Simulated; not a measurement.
System: BaTe, space group Pm-3m (No. 221) (cell built by us, not taken from a database).

Input file:
```
crystal:
  lattice:
    - [4.161226483, 0.0, 0.0]
    - [0.0, 4.161226483, 0.0]
    - [0.0, 0.0, 4.161226483]
  atoms:
    - { symbol: Ba, position: [0.0, 0.0, 0.0] }
    - { symbol: Te, position: [0.5, 0.5, 0.5] }
basis:
  ecutwfc: 420
  ecutrho_ratio: 4
kpoints:
  mp_grid: { grid: [6, 6, 6] }
hamiltonian:
  xc: pbesol
scf:
  occupations: { method: gaussian, width: 0.05 }
output: {}
phonons:
  method: fd
  supercell: [2, 2, 2]
  qpath:
    path:
      - [[0.0, 0.0, 0.0], [0.0, 0.5, 0.0], [0.5, 0.5, 0.0], [0.0, 0.0, 0.0], [0.5, 0.5, 0.5], [0.0, 0.5, 0.0]]
      - [[0.5, 0.5, 0.5], [0.5, 0.5, 0.0]]
    npoints: 6
  temperatures: { t_min: 0, t_max: 1000, t_step: 100 }
```

Launched with:
```bash
dft run input.yaml --threads 4 --pin off --max-ram 8192MiB --backend cpu --events-out ev --progress --plain --runs-dir out
```

How it was computed, with an electronic-structure code: plane-wave density functional theory, PAW datasets, Gaussian smearing 0.05 eV: harmonic lattice thermodynamics at fixed volume from displacements in the supercell given; kB is Boltzmann's constant. Level: PBEsol, no spin polarisation.

- PAW set: soft_2
- wave cutoff: 420 eV
- symmetry use: detected
- k mesh of unit cell: 6×6×6
- supercell: (2, 2, 2)

Predict the phonon free energy and phonon entropy against temperature. The temperature takes the values 100, 200, 300, 400, 500, 600, 700, 800, 900, 1000 K.

The phonon free energy falls from 0 meV/atom at temperature 100 K to −612 meV/atom at 1000 K. The phonon entropy rises from 3.329 kB/atom at temperature 100 K to 10.103 kB/atom at 1000 K. The zero point phonon energy is 13 meV/atom.

```
temperature (K)  phonon free energy (meV/atom)  phonon entropy (kB/atom)
            100                              0                     3.329
            200                            -39                     5.308
            300                            -90                     6.505
            400                           -150                     7.361
            500                           -216                     8.028
            600                           -288                     8.573
            700                           -364                     9.034
            800                           -443                     9.434
            900                           -526                     9.787
           1000                           -612                    10.103
```

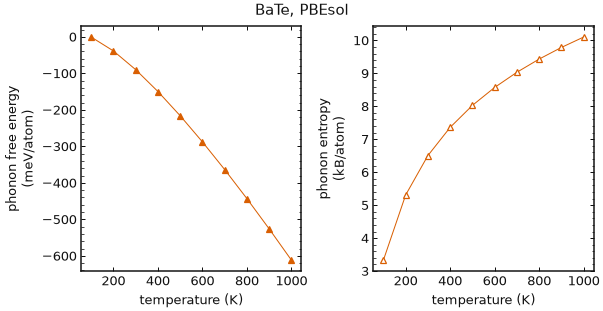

Time and hardware: the PBEsol phonon run behind this took 61 s on 4 threads of Intel Xeon Platinum 8488C (Sapphire Rapids), with a peak memory of 2.2 GiB. The host was shared, so the time is rough. The program was a development build.
